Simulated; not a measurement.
# How the conductance of TaN/GaN/Mo changes with thickness, part 4 of 6

How fast does the current through TaN/GaN/Mo fall with each added layer? The lower electrode is TaN rock salt(001), the upper one Mo bcc(001); the barrier is GaN rock salt(001) (non-polar). In the first transport cell, after relaxation, the nearest pair of electrode and barrier is N–Ga at 2.14 Å, along the normal, at the lower face and Mo–N at 2.10 Å, along the normal, at the upper one. All share a net of side 3.125 Å, which strains the lower electrode by +0.0 %, the upper one by -0.8 % and the barrier by +3.5 %, against typed lattice constants near PBE's. The first steps treat the bulk electrodes alone.

PBE DFT, plane waves, PAW files (the session's first sound run).

So far, transmission at the Fermi level (a spin, zone mean): step 5 (T(E) of the junction) 0.00599. Also channels of the lower lead: step 5 1.94.

### Step 6. Conductance, atomic planes in the barrier 2, gap between the electrodes 6.32 Å

Level of this step: PBE DFT, plane waves, PAW files; ballistic transmission by layer matching between semi-infinite leads.

System of this step: TaN/GaN/Mo. The cell holds 39 atoms: 14 N, 12 Ta, 2 Ga and 11 Mo. Its edges and angles: a = 3.125 Å, b = 3.125 Å, c = 60.431 Å, α = 90.0°, β = 90.0°, γ = 90.0°. Regions: left electrode, 24 atoms (12 N and 12 Ta); barrier, 4 atoms (2 N and 2 Ga); right electrode, 11 atoms (11 Mo). Vacuum lies along c.

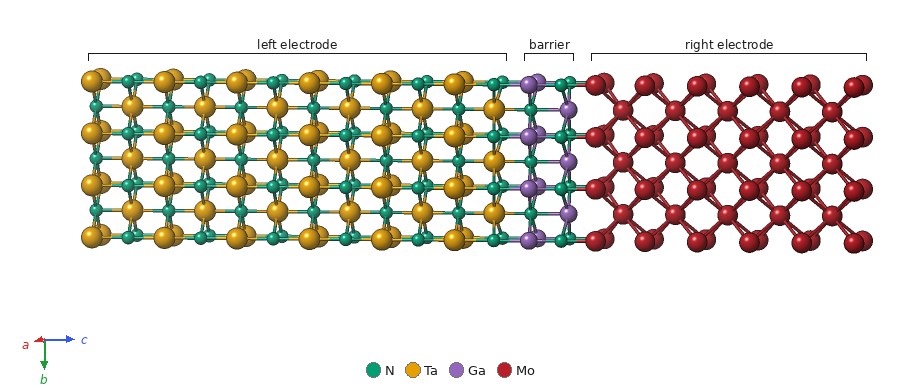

The cell of this step (nitrogen teal, tantalum orange, gallium purple, molybdenum red). 1×3×1 cells are drawn. Some periodic images of atoms are drawn too.

The conductance needs T(E) within ten thermal energies of the Fermi level, on steps under 1.5 kT, and a finer mesh (26×26), since the current can rest on few wavevectors.

Contents of input.yaml:

```yaml
crystal:
  lattice:
    - [3.125, 0.0, 0.0]
    - [0.0, 3.125, 0.0]
    - [0.0, 0.0, 60.4307137384]
  atoms:
    - { symbol: "N", position: [0.5, 0.5, 0.1158351369] }
    - { symbol: Ta, position: [0.0, 0.0, 0.1158351369] }
    - { symbol: "N", position: [0.0, 0.0, 0.1523898111] }
    - { symbol: Ta, position: [0.5, 0.5, 0.1523898111] }
    - { symbol: "N", position: [0.5, 0.5, 0.1889444852] }
    - { symbol: Ta, position: [0.0, 0.0, 0.1889444852] }
    - { symbol: "N", position: [0.0, 0.0, 0.2254991594] }
    - { symbol: Ta, position: [0.5, 0.5, 0.2254991594] }
    - { symbol: "N", position: [0.5, 0.5, 0.2620538335] }
    - { symbol: Ta, position: [0.0, 0.0, 0.2620538335] }
    - { symbol: "N", position: [0.0, 0.0, 0.2986085077] }
    - { symbol: Ta, position: [0.5, 0.5, 0.2986085077] }
    - { symbol: "N", position: [0.5, 0.5, 0.3351631818] }
    - { symbol: Ta, position: [0.0, 0.0, 0.3351631818] }
    - { symbol: "N", position: [0.0, 0.0, 0.371717856] }
    - { symbol: Ta, position: [0.5, 0.5, 0.371717856] }
    - { symbol: "N", position: [0.5, 0.5, 0.4082725301] }
    - { symbol: Ta, position: [0.0, 0.0, 0.4082725301] }
    - { symbol: "N", position: [0.0, 0.0, 0.4448272043] }
    - { symbol: Ta, position: [0.5, 0.5, 0.4448272043] }
    - { symbol: "N", position: [0.5, 0.5, 0.4813818785] }
    - { symbol: Ta, position: [0.0, 0.0, 0.4813818785] }
    - { symbol: "N", position: [0.0, 0.0, 0.5209692588] }
    - { symbol: Ta, position: [0.5, 0.5, 0.5170847273] }
    - { symbol: "N", position: [0.5, 0.5, 0.5540595276] }
    - { symbol: Ga, position: [0.0, 0.0, 0.5563459928] }
    - { symbol: "N", position: [0.0, 0.0, 0.588883996] }
    - { symbol: Ga, position: [0.5, 0.5, 0.5920136809] }
    - { symbol: Mo, position: [0.0, 0.0, 0.6235625949] }
    - { symbol: Mo, position: [0.5, 0.5, 0.6469630739] }
    - { symbol: Mo, position: [0.0, 0.0, 0.6733188282] }
    - { symbol: Mo, position: [0.5, 0.5, 0.6996745826] }
    - { symbol: Mo, position: [0.0, 0.0, 0.726030337] }
    - { symbol: Mo, position: [0.5, 0.5, 0.7523860913] }
    - { symbol: Mo, position: [0.0, 0.0, 0.7787418457] }
    - { symbol: Mo, position: [0.5, 0.5, 0.8050976] }
    - { symbol: Mo, position: [0.0, 0.0, 0.8314533544] }
    - { symbol: Mo, position: [0.5, 0.5, 0.8578091087] }
    - { symbol: Mo, position: [0.0, 0.0, 0.8841648631] }
kpoints:
  mp_grid: { grid: [10, 10, 1] }
scf:
  occupations: { method: fermi_dirac, width: 0.1 }
  max_iter: 150
hamiltonian:
  xc: pbe
output:
  transmission:
    kmesh: [26, 26]
    e_range: [-0.26, 0.27]
    de: 0.0375
    leads: [[10, 12], [33, 34]]
```

Run with:

```sh
$ dft run input.yaml --threads 4 --pin off --max-ram 10240MiB --backend cpu --events-out ev --progress --plain --runs-dir out
```

Numbers of over 12 decimals in the logs are rounded to 6 here.

Log:

```text
[...]
Crystal: 39 atoms, lattice volume = 590.144 Å³
Basis set: ecut = 420 eV, 11649 PW (Γ)
Bands: 244, of which v1, the nominal top of the filled ones, is band 203 counted from 1 (202 counted from 0)
Symmetry: 8 space group operations
[...]
k-points: 21 of 100
[...]
SCF iter   1: F=—  HF=-186661.555126 eV  |F-HF|=—  |Δ(HF+E_count)|=         —  Δρ=9.42e-3  dr2=2.08e1  ethr=1.77e-3  ⟨swp⟩=7.4  Hψ=23152  notcnv=0
[...]
SCF iter  10: F=-186661.363772 eV  HF=-186661.363772 eV  |F-HF|=6.09e-8  |Δ(HF+E_count)|=   7.31e-9  Δρ=1.71e-6  dr2=8.12e-8  ethr=2.46e-11  ⟨swp⟩=8.5  Hψ=14390  notcnv=0
SCF 1 converged in 10 iterations: F = -186661.363772 eV  dr2 = 8.12e-8
[...]
transmission: 557 of 5565 steps passed
transmission: 1113 of 5565 steps passed
[...]
transmission: 5565 of 5565 steps passed
SCF converged after 10 iterations
Free energy (F): -186661.363772 eV
[...]
Internal energy: -186660.694349 eV  (E = F + TS)
E sigma→0 (E₀):  -186661.029061 eV
Entropy (-TS):   -0.669422 eV (-17.165 meV/atom)
Fermi energy:    15.688451 eV
[...]
--- Band table (eV; the first three rows and the last of 21) ---
  k-point 0: bands = [... 199 lower, 14.6792, 14.6792, 14.6893, 14.8480, 14.8480, 15.0246, 15.0276, 15.0328, ... 37 higher]
  k-point 1: bands = [... 199 lower, 14.4982, 14.5608, 14.7482, 14.8128, 14.9284, 15.0043, 15.0254, 15.0953, ... 37 higher]
  k-point 2: bands = [... 199 lower, 14.7373, 14.8096, 14.8318, 14.8936, 14.9332, 15.0111, 15.0260, 15.2797, ... 37 higher]
  k-point 20: bands = [... 199 lower, 15.6705, 15.8896, 15.8896, 16.4488, 16.6438, 16.6438, 16.7785, 16.7785, ... 37 higher]
--- Transmission ---
  basis      : 89 plane waves across, 53 finite elements along
  points     : 105, standing for a mesh of 26 x 26
  filling    : by the input's occupations and mesh, since the crystals that have channels conduct as metals do. If one of these is a semiconductor, that mesh has misplaced its level
[...]
filled         : 0.4 meV under the level at which it is neutral
    channels       : 1.828402e0 a spin
    conductance    : 1.4577e15 S/m² at 300 K; may be off by some 0.0 % by where its bands' edges are placed, 6.0 % from the k-mesh, 0.0 % from the distance to neutral
    slowest decay  : 0.0026 /Å at (0.4231, 0.3846)
[...]
filled         : 16.1 meV under the level at which it is neutral
    channels       : 1.559172e0 a spin
[...]
slowest decay  : 0.0249 /Å at (0.5000, 0.1923)
  junction   : crystal 0 to crystal 1, 18.45 to 45.37 Å
    transmission   : 3.782495e-2 a spin
    conductance    : 2.5444e13 S/m² at 300 K (1.5523e13 on every other point, 2.5028e13 on every other energy)
    error estimate : 1.6 % from the energy spacing and 1.9 % from band edges of the leads and from resonances (wavevectors taken as independent; lower de), 41.1 % from the k-mesh, 35.9 % from the steps of its leads' Hamiltonians or their offsets (lay more layers), 2.9 % from the distance to neutral
    resistance     : 3.8557e-2 Ω µm² beyond half of each lead's own
```

The job ended after 9 min (4 threads of Arm Neoverse V1, shared host; peak memory 4.1 GiB; 28 min of CPU time).

Numbers from this step:

```
free energy                                         : -186661.3638 eV
Fermi energy                                        : 15.69 eV
transmission at the Fermi level (a spin, zone mean) : 0.03782
channels of the lower lead                          : 1.828
channels of the upper lead                          : 1.559
potential step in the lower lead                    : 13.1 meV
ballistic conductance of the lower lead             : 1.46e15 S/m²
potential step in the upper lead                    : 27.5 meV
ballistic conductance of the upper lead             : 1.24e15 S/m²
junction conductance                                : 2.54e13 S/m²
error estimates by source, in the log's order       : 1.6, 1.9, 41.1, 35.9, 2.9 %
resistance-area product beyond the leads            : 0.03856 Ω um²
```

One spin. Table of transmission, zone mean by energy, zero at the Fermi level:

```csv
energy (eV),"transmission, zone mean"
-0.260,0.0410
-0.223,0.0338
-0.185,0.0342
-0.147,0.0375
-0.110,0.0292
-0.072,0.0304
-0.035,0.0318
0.003,0.0378
0.040,0.0273
0.077,0.0230
0.115,0.0271
0.152,0.0358
0.190,0.0497
0.228,0.0346
0.265,0.0353
```

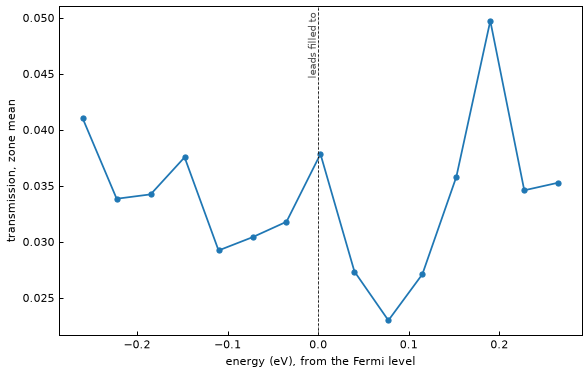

Transmission, zone mean against energy.

One spin. Table of open channels, zone mean by energy, zero at the Fermi level:

```csv
energy (eV),lower lead,upper lead
-0.260,1.78,1.54
-0.223,1.88,1.52
-0.185,1.86,1.61
-0.147,1.82,1.59
-0.110,1.84,1.62
-0.072,1.83,1.60
-0.035,1.80,1.55
0.003,1.83,1.56
0.040,1.85,1.57
0.077,1.86,1.55
0.115,1.89,1.63
0.152,1.91,1.72
0.190,1.93,1.83
0.228,1.93,1.85
0.265,1.95,2.03
```

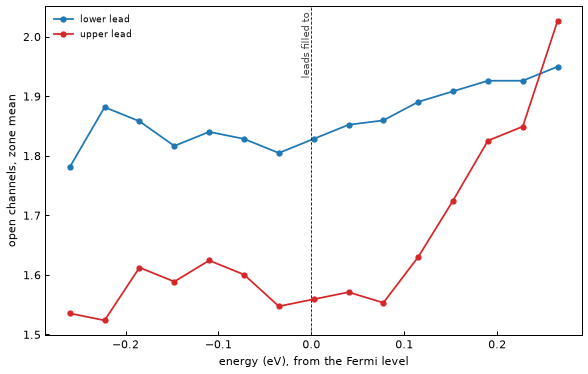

Open channels, zone mean against energy.

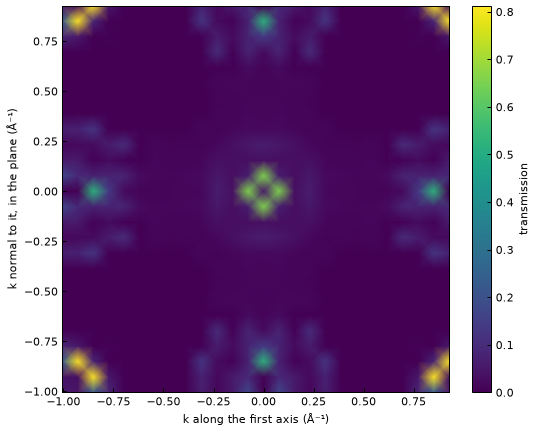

Transmission over k1 and k2. At 0.0025 eV from the Fermi level.

G = 2.5e13 S/m² (1/G = 0.0393 Ω µm²). The largest error estimate is 41 %, from the mesh across the current. In the worse lead the potential repeats within 28 meV, which the program flags as too much for a lead, so G carries that doubt. By hand, Landauer's formula with T at one energy: G = (e²/h) ΣT / A = 3.874e-5 S × 0.0756 / 9.766 Å² = 3.0e13 S/m², with T summed over both spins. The printed value averages T over the Fermi window and is 0.85 times this.

### Step 7. Conductance, atomic planes in the barrier 3, gap between the electrodes 8.4 Å

System of this step: TaN/GaN/Mo. The cell holds 41 atoms: 15 N, 12 Ta, 3 Ga and 11 Mo. Its edges and angles: a = 3.125 Å, b = 3.125 Å, c = 62.512 Å, α = 90.0°, β = 90.0°, γ = 90.0°. Regions: left electrode, 24 atoms (12 N and 12 Ta); barrier, 6 atoms (3 N and 3 Ga); right electrode, 11 atoms (11 Mo). Vacuum lies along c.

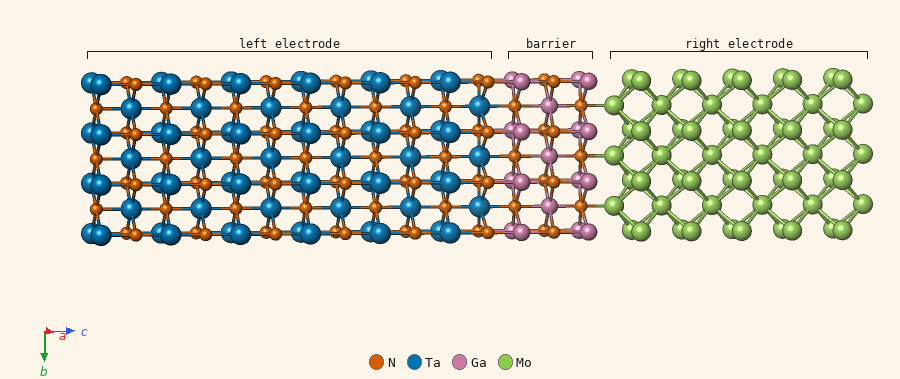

The cell of this step (nitrogen orange, tantalum blue, gallium pink, molybdenum green). 1×3×1 cells are drawn. Some periodic images of atoms are drawn too.

Barrier layers are added or taken out in the middle, and the relaxed faces stay.

Contents of input.yaml:

```yaml
crystal:
  lattice:
    - [3.125, 0.0, 0.0]
    - [0.0, 3.125, 0.0]
    - [0.0, 0.0, 62.5118090447]
  atoms:
    - { symbol: "N", position: [0.5, 0.5, 0.1119788422] }
    - { symbol: Ta, position: [0.0, 0.0, 0.1119788422] }
    - { symbol: "N", position: [0.0, 0.0, 0.1473165661] }
    - { symbol: Ta, position: [0.5, 0.5, 0.1473165661] }
    - { symbol: "N", position: [0.5, 0.5, 0.18265429] }
    - { symbol: Ta, position: [0.0, 0.0, 0.18265429] }
    - { symbol: "N", position: [0.0, 0.0, 0.2179920139] }
    - { symbol: Ta, position: [0.5, 0.5, 0.2179920139] }
    - { symbol: "N", position: [0.5, 0.5, 0.2533297379] }
    - { symbol: Ta, position: [0.0, 0.0, 0.2533297379] }
    - { symbol: "N", position: [0.0, 0.0, 0.2886674618] }
    - { symbol: Ta, position: [0.5, 0.5, 0.2886674618] }
    - { symbol: "N", position: [0.5, 0.5, 0.3240051857] }
    - { symbol: Ta, position: [0.0, 0.0, 0.3240051857] }
    - { symbol: "N", position: [0.0, 0.0, 0.3593429096] }
    - { symbol: Ta, position: [0.5, 0.5, 0.3593429096] }
    - { symbol: "N", position: [0.5, 0.5, 0.3946806335] }
    - { symbol: Ta, position: [0.0, 0.0, 0.3946806335] }
    - { symbol: "N", position: [0.0, 0.0, 0.4300183574] }
    - { symbol: Ta, position: [0.5, 0.5, 0.4300183574] }
    - { symbol: "N", position: [0.5, 0.5, 0.4653560814] }
    - { symbol: Ta, position: [0.0, 0.0, 0.4653560814] }
    - { symbol: "N", position: [0.0, 0.0, 0.5036255489] }
    - { symbol: Ta, position: [0.5, 0.5, 0.4998703383] }
    - { symbol: "N", position: [0.5, 0.5, 0.5356142018] }
    - { symbol: Ga, position: [0.0, 0.0, 0.5378245478] }
    - { symbol: "N", position: [0.0, 0.0, 0.5702998734] }
    - { symbol: Ga, position: [0.5, 0.5, 0.5705661662] }
    - { symbol: "N", position: [0.5, 0.5, 0.6025705554] }
    - { symbol: Ga, position: [0.0, 0.0, 0.6055960492] }
    - { symbol: Mo, position: [0.5, 0.5, 0.6360946609] }
    - { symbol: Mo, position: [0.0, 0.0, 0.6587161091] }
    - { symbol: Mo, position: [0.5, 0.5, 0.6841944478] }
    - { symbol: Mo, position: [0.0, 0.0, 0.7096727866] }
    - { symbol: Mo, position: [0.5, 0.5, 0.7351511253] }
    - { symbol: Mo, position: [0.0, 0.0, 0.7606294641] }
    - { symbol: Mo, position: [0.5, 0.5, 0.7861078028] }
    - { symbol: Mo, position: [0.0, 0.0, 0.8115861416] }
    - { symbol: Mo, position: [0.5, 0.5, 0.8370644803] }
    - { symbol: Mo, position: [0.0, 0.0, 0.8625428191] }
    - { symbol: Mo, position: [0.5, 0.5, 0.8880211578] }
kpoints:
  mp_grid: { grid: [10, 10, 1] }
scf:
  occupations: { method: fermi_dirac, width: 0.1 }
  max_iter: 150
hamiltonian:
  xc: pbe
output:
  transmission:
    kmesh: [26, 26]
    e_range: [-0.26, 0.27]
    de: 0.0375
    leads: [[10, 12], [35, 36]]
```

Log:

```text
[...]
Crystal: 41 atoms, lattice volume = 610.467 Å³
Basis set: ecut = 420 eV, 12049 PW (Γ)
Bands: 255, of which v1, the nominal top of the filled ones, is band 212 counted from 1 (211 counted from 0)
Symmetry: 8 space group operations
[...]
k-points: 21 of 100
[...]
SCF iter   1: F=—  HF=-190828.536908 eV  |F-HF|=—  |Δ(HF+E_count)|=         —  Δρ=8.89e-3  dr2=2.06e1  ethr=1.77e-3  ⟨swp⟩=7.4  Hψ=24293  notcnv=0
[...]
SCF iter  11: F=-190828.339379 eV  HF=-190828.339379 eV  |F-HF|=2.82e-8  |Δ(HF+E_count)|=   3.06e-9  Δρ=9.64e-7  dr2=2.99e-8  ethr=2.36e-11  ⟨swp⟩=2.9  Hψ=9118  notcnv=0
SCF 1 converged in 11 iterations: F = -190828.339379 eV  dr2 = 2.99e-8
[...]
transmission: 578 of 5775 steps passed
transmission: 1155 of 5775 steps passed
[...]
transmission: 5775 of 5775 steps passed
SCF converged after 11 iterations
Free energy (F): -190828.339379 eV
[...]
Internal energy: -190827.662948 eV  (E = F + TS)
E sigma→0 (E₀):  -190828.001163 eV
Entropy (-TS):   -0.676430 eV (-16.498 meV/atom)
Fermi energy:    15.605959 eV
[...]
--- Band table (eV; the first three rows and the last of 21) ---
  k-point 0: bands = [... 208 lower, 14.5996, 14.5996, 14.6052, 14.7662, 14.7662, 14.9404, 14.9440, 14.9541, ... 39 higher]
  k-point 1: bands = [... 208 lower, 14.4149, 14.4835, 14.6608, 14.7304, 14.8447, 14.9256, 14.9429, 15.0062, ... 39 higher]
  k-point 2: bands = [... 208 lower, 14.6547, 14.7329, 14.7468, 14.8111, 14.8502, 14.9271, 14.9435, 15.1928, ... 39 higher]
  k-point 20: bands = [... 208 lower, 15.5956, 15.8041, 15.8041, 16.4504, 16.5710, 16.5710, 16.6908, 16.6908, ... 39 higher]
--- Transmission ---
  basis      : 89 plane waves across, 55 finite elements along
  points     : 105, standing for a mesh of 26 x 26
[...]
filled         : 0.5 meV under the level at which it is neutral
    channels       : 1.828402e0 a spin
[...]
slowest decay  : 0.0026 /Å at (0.4231, 0.3846)
[...]
filled         : 15.5 meV under the level at which it is neutral
    channels       : 1.559172e0 a spin
[...]
slowest decay  : 0.0259 /Å at (0.5000, 0.1923)
  junction   : crystal 0 to crystal 1, 18.45 to 47.45 Å
    transmission   : 3.237455e-2 a spin
[...]
resistance     : 4.1083e-2 Ω µm² beyond half of each lead's own
```

Elapsed: 9.3 min, on 4 threads; peak memory 4.5 GiB; 29 min of CPU time.

Numbers from this step:

| Item | Value |
| --- | --- |
| free energy | -190828.3394 eV |
| Fermi energy | 15.61 eV |
| transmission at the Fermi level (a spin, zone mean) | 0.03237 |
| potential step in the lower lead | 13.3 meV |
| potential step in the upper lead | 27.8 meV |
| junction conductance | 2.39e13 S/m² |
| error estimates by source, in the log's order | 0.4, 1.4, 38.9, 27.4, 1.4 % |
| resistance-area product beyond the leads | 0.04108 Ω um² |

One spin. Transmission, zone mean against energy, zero at the Fermi level:

```csv
energy (eV),"transmission, zone mean"
-0.260,0.0321
-0.223,0.0259
-0.185,0.0263
-0.147,0.0250
-0.110,0.0311
-0.072,0.0303
-0.035,0.0293
0.003,0.0324
0.040,0.0291
0.077,0.0248
0.115,0.0226
0.152,0.0248
0.190,0.0241
0.228,0.0221
0.265,0.0230
```

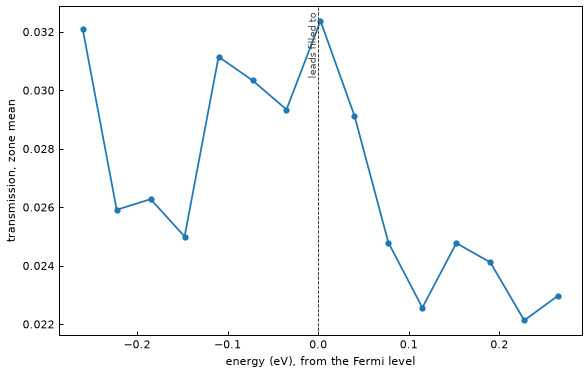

Transmission, zone mean against energy.

One spin. The open channels, zone mean by energy, zero at the Fermi level:

```csv
energy (eV),lower lead,upper lead
-0.260,1.78,1.54
-0.223,1.88,1.52
-0.185,1.89,1.61
-0.147,1.82,1.61
-0.110,1.84,1.62
-0.072,1.84,1.60
-0.035,1.80,1.55
0.003,1.83,1.56
0.040,1.85,1.57
0.077,1.86,1.55
0.115,1.89,1.63
0.152,1.91,1.72
0.190,1.93,1.83
0.228,1.93,1.85
0.265,1.95,2.03
```

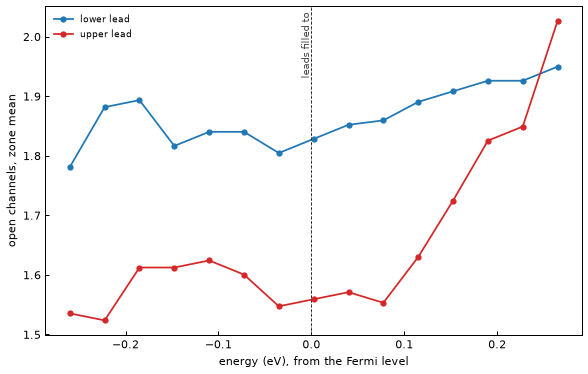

Open channels, zone mean against energy.

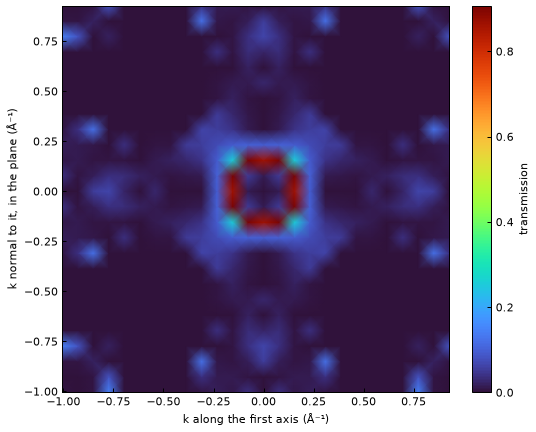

Transmission over k1 and k2. At 0.0025 eV from the Fermi level.

G = 2.4e13 S/m² (1/G = 0.0418 Ω µm²), 0.94 times the step before of this kind, a change inside the error estimates. The largest error estimate is 39 %, from the mesh across the current. In the worse lead the potential repeats within 28 meV, which the program flags as too much for a lead, so G carries that doubt.

[end of part 4 of 6]

[Logs are printed without paths, hosts, clocks, repeated set-up lines and the standing remarks that a program may print on its own settings, such as how far it seeks lower states.]

[Hosts, paths, dates, database ids (printed as entryN), source tags and the programs' standing remarks are cut or masked in the printed files.]
